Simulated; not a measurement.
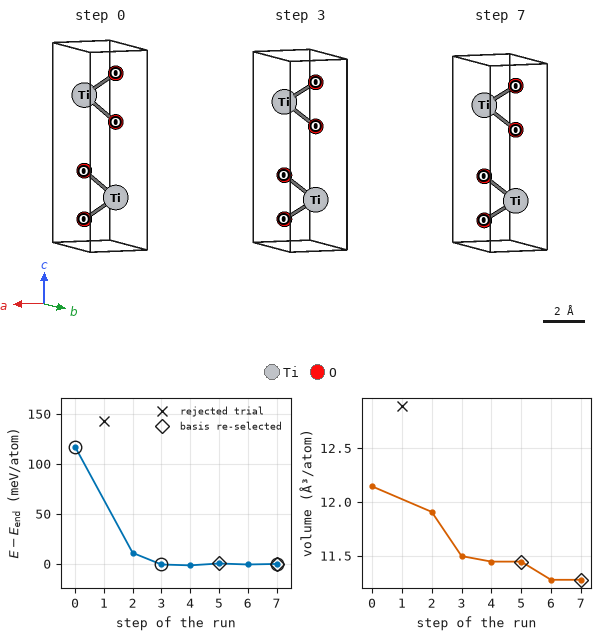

Frames of a relaxation of a crystal of TiO2 (a generated structure, set up in P6_3/mmc) (coarse preliminary run), marked on the history of the run. A ball-and-stick model of the cell of the calculation, seen from a free direction.

Level of theory: DFT PBE+D3(BJ), scalar-relativistic, plane waves, PAW. Set-up: plane-wave cutoff 420 eV; k-point mesh 6 × 6 × 2; occupations gaussian; smearing width 0.1 eV; collinear spin; cell and atoms relaxed; force threshold 0.04 eV/Å; at most 70 steps.

**What happens along the run?**

Over 4 accepted moves (7 points after the start) the energy falls by 117 meV per atom. The largest force component goes from 2.8 to 0.0066 eV/Å. The pressure goes from −14.14 to −0.01 GPa. The line search rejected the trial step at point 1 of the run, counted from 0. The SCF was repeated twice at an unchanged geometry on a basis and grid sized afresh for the cell, which shifted the energy by 1.9 meV per atom at most. The largest moves relative to the cell, 0.030 Å, are those of O atoms. Ti stays in place. Cell: a = b 2.877 → 2.871 Å (−0.2 %), c 10.166 → 9.478 Å (−6.8 %). Volume −7.1 %. Near-neighbour distances that change, for instance: O–Ti 2.071 → 2.002 Å, Ti–Ti 2.877 → 2.871 Å. Among the angles between lasting bonds that change: Ti–O–Ti 88.0° → 91.6°. The space group stays P6_3/mmc (No. 194). The program noted that the starting moments weren't kept. Energy changes below include the shifts from bases selected anew. From step 0 to 3: O atoms move most (0.06 Å), volume −5.3 %, energy −118 meV per atom. From step 3 to 7: O atoms move most (0.03 Å), volume −1.9 %, energy +0.6 meV per atom.

```tsv
step	E − E(0), meV/atom	largest force component, eV/Å	pressure, GPa	volume, Å³/atom	note
0	0.00	2.8098	-14.14	12.145	
1	26.02	2.2723	-7.15	12.888	rejected
2	-106.02	0.8318	-5.63	11.908	
3	-117.64	0.1557	1.27	11.498	
4	-118.50	0.0153	-0.03	11.447	
5	-116.63	0.0152	-0.36	11.447	same geometry, new basis
6	-117.63	0.0064	0.06	11.278	
7	-117.08	0.0066	-0.01	11.278	same geometry, new basis
```

The PBE+D3(BJ) cell relaxation behind this (6 atoms in its input) needed 77 s (wall time) on one thread of Intel Xeon at 2.5 GHz (Skylake/Cascade Lake), with a peak memory of 0.4 GiB. Command: `dft run input.yaml --threads 1 --pin off --max-ram 2560MiB --backend cpu --events-out ev --progress --plain --runs-dir out`. The host was shared, so the time is rough. The program was a development build.
